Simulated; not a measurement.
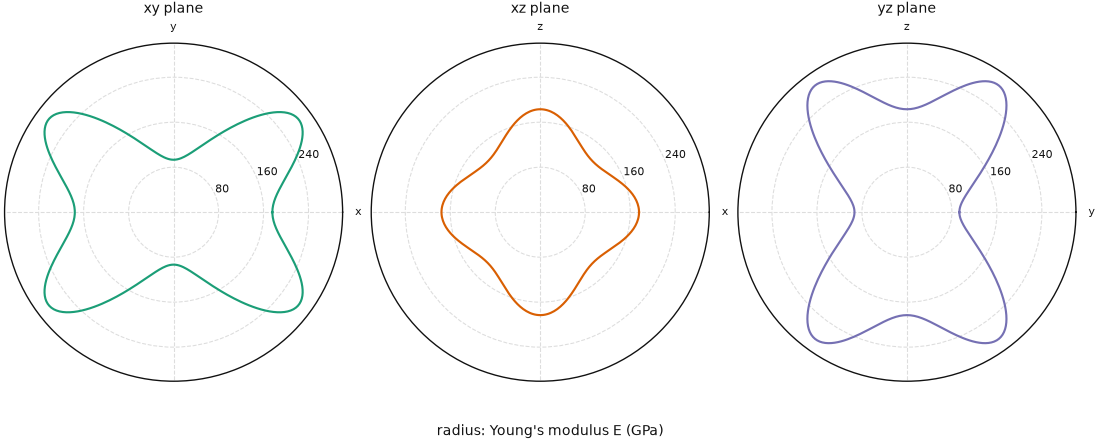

The figure shows the Young's modulus as a function of direction in the xy, xz and yz planes for AlNi₃, space group Pmmm (No. 47) (cell built by us, not taken from a database).

Structure:
```xyz
4
Lattice="2.6234 0.0000 0.0000 0.0000 3.4095 0.0000 0.0000 0.0000 5.1282" Properties=species:S:1:pos:R:3 pbc="T T T"
Al    1.3117    1.7047    2.5641
Ni    0.0000    0.0000    3.8654
Ni    0.0000    0.0000    1.2628
Ni    1.3117    1.7047    0.0000
```

Calculation: elastic stress-strain coefficients at zero temperature from small strains of the given cell, Voigt order xx yy zz yz xz xy, Cartesian axes of the cell vectors; plane waves with PAW datasets, Γ-centred k mesh. Level: PBE, no spin polarisation.

wave cutoff 420 eV; k mesh 20×14×10; occupations Fermi–Dirac; smearing width 0.15 eV; ions relaxed; strain amplitude 0.005.

> How anisotropic is Young's modulus?

Over all directions E runs from 93 to 278 GPa, a ratio of 3.0, a strong anisotropy.

> What is E along the Cartesian axes and along their diagonal?

E is 176 GPa along x, 93 GPa along y and 183 GPa along z, and 220 GPa along the body diagonal x + y + z.

Caveats: metal sensitive to the k mesh; no spin polarisation, a magnetic state may lie lower.

The computed values:

Stiffness matrix C (GPa), Voigt order:
```json
{"": "xx", "xx": "280.7", "yy": "149.8", "zz": "81.7", "yz": "0.0", "xz": "0.0", "xy": "0.0"}
{"": "yy", "xx": "149.8", "yy": "221.2", "zz": "159.0", "yz": "0.0", "xz": "0.0", "xy": "0.0"}
{"": "zz", "xx": "81.8", "yy": "159.0", "zz": "301.1", "yz": "0.0", "xz": "0.0", "xy": "0.0"}
{"": "yz", "xx": "0.0", "yy": "0.0", "zz": "0.0", "yz": "113.6", "xz": "0.0", "xy": "0.0"}
{"": "xz", "xx": "0.0", "yy": "0.0", "zz": "0.0", "yz": "0.0", "xz": "55.4", "xy": "0.0"}
{"": "xy", "xx": "0.0", "yy": "0.0", "zz": "0.0", "yz": "0.0", "xz": "0.0", "xy": "119.4"}
```

Cost: the PBE elastic-constant run behind this (4 atoms in its input) took 31 min of wall time on 4 threads of AMD EPYC (Zen 3), with a peak memory of 1.5 GiB. Command: `dft run input.yaml --threads 4 --pin off --max-ram 8192MiB --backend cpu --events-out ev --progress --plain --runs-dir out`. The host was shared, and the program was a development build.
